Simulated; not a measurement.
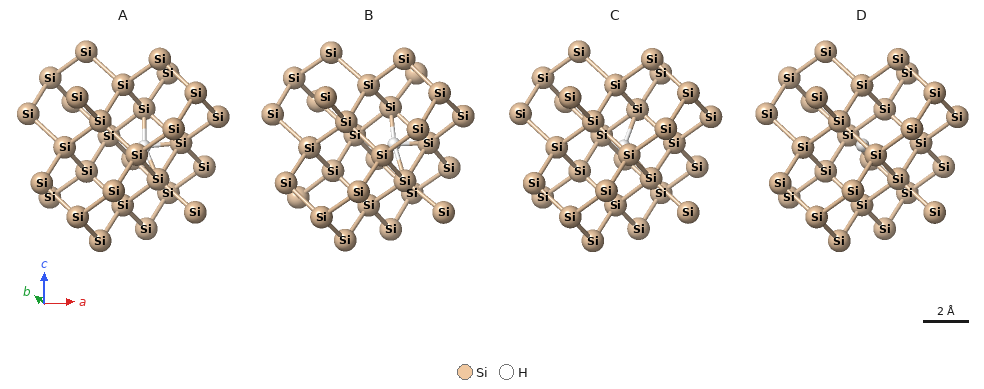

4 geometries from one relaxation of a defect cell of composition Si16H (cell charge +1), in shuffled order. Style: ball-and-stick. Shown: the atoms within 5.0 Å of the atom that moves most (axes of the conventional cell (4 times the calculation's cell) (origin shifted)), slightly off an axis. Lengths and directions refer to the drawn axes.

It is an interstitial H in diamond Si. The run was meant to prepare an end point of a later path (interstitial hop) calculation, from a guessed geometry; whether the relaxed structure still is that end point isn't judged here.

Theory: DFT PBE, scalar-relativistic, plane waves, PAW. Set-up: plane-wave cutoff 420 eV; k-point mesh 2 × 2 × 2; occupations gaussian; smearing width 0.02 eV; no spin polarisation; atoms relaxed in a fixed cell; force threshold 0.03 eV/Å; at most 60 steps.

Q: Order the frames from highest to lowest energy.

A: D, C, A, B. They are steps 0, 2, 5, 13, at +0.774 eV per cell of the calculation, +0.518 eV per cell of the calculation, +97.5 meV per cell of the calculation relative to the last. The largest move is that of the H atom, 1.08 Å along +a. By element the largest moves are H 1.08 Å, Si 0.14 Å. The lattice vectors keep their values. Some distances before and after: H–Si 2.687 → 1.579 Å, H–Si 2.335 → 2.035 Å, Si–Si 2.351 → 2.473 Å, Si–Si 2.351 → 2.335 Å. New near contacts form: H–Si (2.69 → 1.58 Å). Bond angles that change, for instance: Si–Si–Si 109.5° → 114.3°, Si–Si–Si 109.5° → 105.8°, Si–Si–Si 109.5° → 113.1°. The energy falls by 0.774 eV per cell of the calculation in 11 accepted moves (13 points after the start). The largest force component goes from 0.3 to 0.0088 eV/Å. The line search rejected the trial step at point 7 of the run, counted from 0. 1 step only repeated the SCF at the same geometry.

Limits of the set-up: the k-point mesh may be coarse for a cell with partly filled bands; the periodic images lie only 7.7 Å apart, so the values are limited by the cell's size; the cell is charged, on a uniform background, and energies carry no finite-size correction.

The PBE relaxation behind this (17 atoms in its input) took 58 s of wall time on one thread of Intel Xeon Platinum 8259CL (Skylake/Cascade Lake), with a peak memory of 0.58 GiB. Launch command: `dft run input.yaml --threads 1 --pin off --max-ram 3072MiB --backend cpu --events-out ev --progress --plain --runs-dir out`. The host was shared, so the time is rough. The program was a development build.
